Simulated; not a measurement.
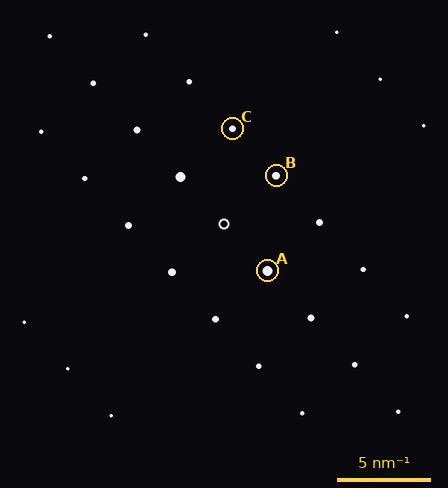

The pattern is a kinematic simulation for 200 kV electrons (no multiple scattering; isotropic B = 0.8 Å²). The zone axis points towards the electron source and the pattern is seen from the source side.

Crystal: Te, space group P6/mmm (No. 191), a = 5.79 Å, c = 3.05 Å (hexagonal axes). Structure: coordinates from a relaxation with the program, DFT r2SCAN, scalar-relativistic, plane waves, PAW; the starting structure was generated, so it need not be a known form of this composition.

Spot A is indexed -1 2 0 and spot B -1 0 1.

Q: Give hkl for C.

A: C = −A + B = 0 -2 1 (d = 1.938 Å).

Q: Find the zone axis.

A: The cross product of A and B is parallel to [212]; every spot obeys hu + kv + lw = 0.

Q: What are the spacings of A and B and the angle between them?

A: d(A) = 2.897 Å, d(B) = 2.609 Å, and the angle is 90.0°.

The r2SCAN cell relaxation behind this (3 atoms in its input) took 1.7 min of wall time on one thread (processor not recorded). The program was a development build.
